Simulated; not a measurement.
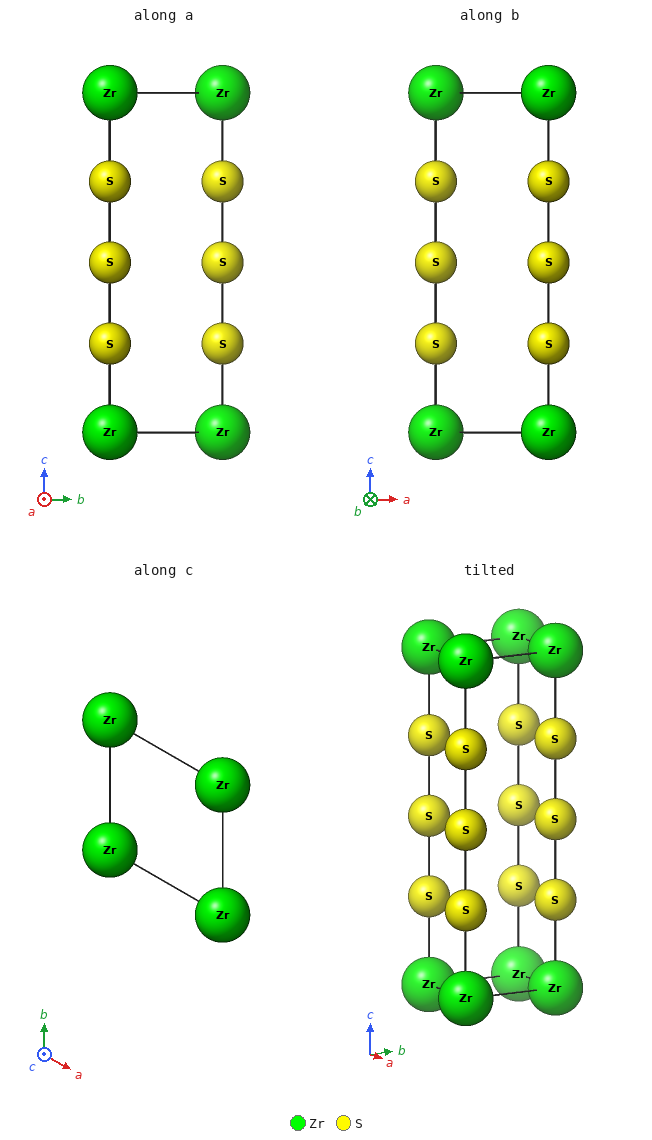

This spheres-only model is shown along the a axis, along the b axis, along the c axis and slightly off an axis. The box is the conventional unit cell; atoms on or close to its faces, edges and corners are drawn wherever they repeat.

Lattice parameters: a = 3.4874 Å, b = 3.4874 Å, c = 9.1069 Å, α = 90.000°, β = 90.000°, γ = 120.000°.

From the views, write a CIF in P1 with every atom of the cell, with free fractional coordinates to two decimals.

```cif
data_structure
_symmetry_space_group_name_H-M 'P 1'
_symmetry_Int_Tables_number 1
_cell_length_a 3.4874
_cell_length_b 3.4874
_cell_length_c 9.1069
_cell_angle_alpha 90.000
_cell_angle_beta 90.000
_cell_angle_gamma 120.000
_cell_volume 95.92
loop_
_atom_site_label
_atom_site_type_symbol
_atom_site_fract_x
_atom_site_fract_y
_atom_site_fract_z
_atom_site_occupancy
Zr1 Zr 0.00 0.00 0.00 1
S1 S 0.00 0.00 0.26 1
S2 S 0.00 0.00 0.74 1
S3 S 0.00 0.00 0.50 1
```

It derives from a random cell made by a generator, so it need not be a real form of the compound. Earlier steps of the study, as a rule a relaxation of our own, may have changed the cell and positions, so they can lie some per cent off the listed ones. It was set up as input for a calculation with the program.
